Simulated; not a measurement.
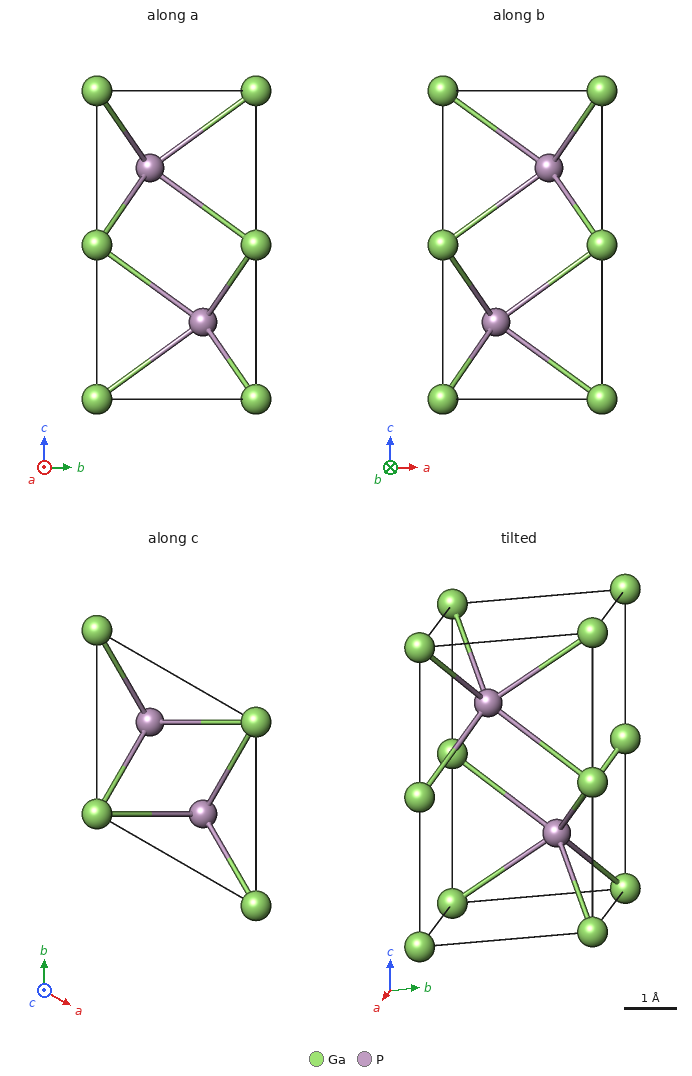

Shown here is a ball-and-stick view of the crystal, taken along the a axis, along the b axis, along the c axis and slightly off an axis. The outline marks the conventional unit cell.

Lattice parameters: a = 3.584 Å, b = 3.584 Å, c = 6.018 Å, α = 90.00°, β = 90.00°, γ = 120.00°. Put a along x and b in the xy plane.

Put the structure into a POSCAR file.

Answer.
```
Ga P
1.0
     3.584    0.000    0.000
    -1.792    3.104    0.000
     0.000    0.000    6.018
Ga P
2 2
Direct
  0.0000 0.0000 0.0000
  0.0000 0.0000 0.5000
  0.3333 0.6667 0.2500
  0.6667 0.3333 0.7500
```

Source of the structure: a structure type filled with these elements by a generator (whether the compound takes this form wasn't checked). Earlier steps of the study may have refined or changed the cell and positions. It was run through an electronic-structure code as a DFT input.

Run time: the r2SCAN+rVV10 single point behind this (4 atoms in its input) needed 10 s on 2 threads of Arm Neoverse V2, with a peak memory of 0.69 GiB. The host was shared, and the program was a development build.
